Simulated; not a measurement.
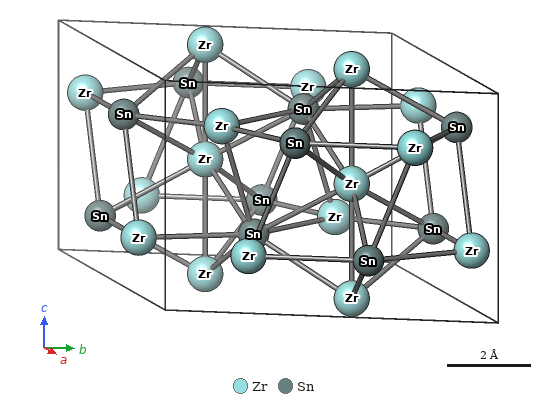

Crystal structure, ball-and-stick style, seen slightly off an axis. Atoms at the boundary of the simulation cell (the box) are drawn once for each face, edge or corner they touch.

```
CELL_PARAMETERS angstrom
4.11349 7.12477 0.00000
-4.11349 7.12477 0.00000
0.00000 0.00000 5.64477
ATOMIC_POSITIONS crystal
Zr 0.25000 0.75000 0.25000
Zr 0.25000 0.00000 0.75000
Zr 0.00000 0.25000 0.25000
Zr 0.75000 0.25000 0.75000
Zr 0.75000 0.00000 0.25000
Zr 0.00000 0.75000 0.75000
Zr 0.33330 0.33340 0.00000
Zr 0.66660 0.66670 0.50000
Zr 0.66670 0.66660 0.00000
Zr 0.33340 0.33330 0.50000
Sn 0.61000 0.39000 0.25000
Sn 0.61000 0.00000 0.75000
Sn 0.00000 0.61000 0.25000
Sn 0.39000 0.61000 0.75000
Sn 0.39000 0.00000 0.25000
Sn 0.00000 0.39000 0.75000
```

Computed with DFT, PAW plane waves, r2SCAN. Settings: a basis cut at 500 eV, k-grid 5×5×6, Fermi-Dirac smearing of 0.1 eV, no spin polarisation. The pressure of the cell is 14 GPa.

Question: List the Bader charges.

Answer: Zr +0.99 to +1.08 e; Sn -1.74 e.

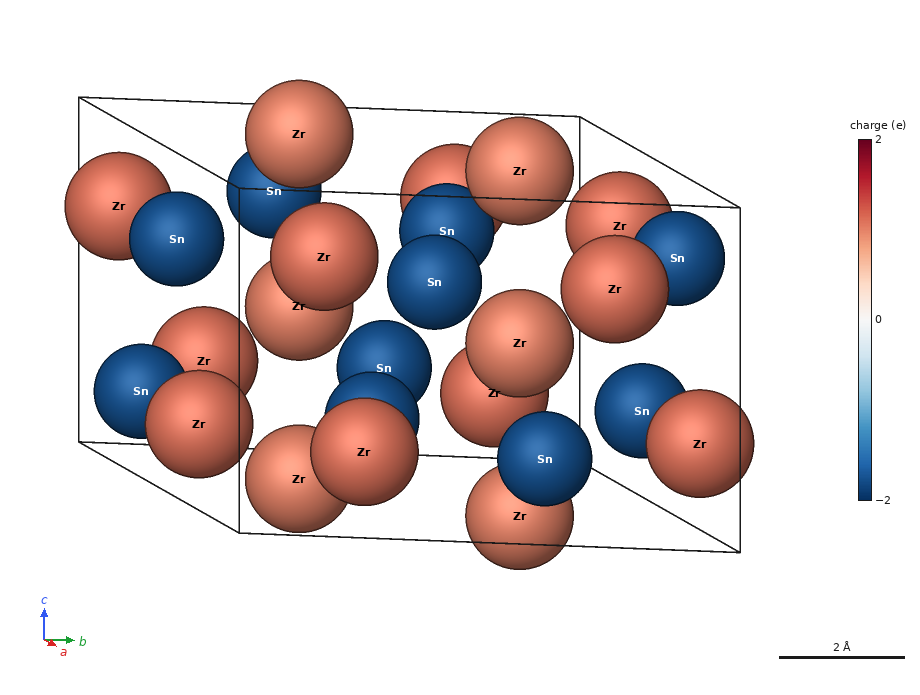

The atoms coloured by those charges.

Shown is a generated cell, made by putting these elements into a known structure type (the compound may or may not exist in this form), as it stood before any relaxation. It was the input of a calculation with the program.

At this level of theory the cell isn't at rest (compressed, at 14 GPa), so its distances can differ from those at equilibrium, the more so the softer the solid.

Run time: the run behind this (16 atoms in its input) took 4.4 min of wall time on one thread (processor not recorded). The command was `dft run input.yaml --threads 1 --pin off --max-ram 2560MiB --backend cpu --events-out ev --progress --plain --runs-dir out`. The program was a development build.
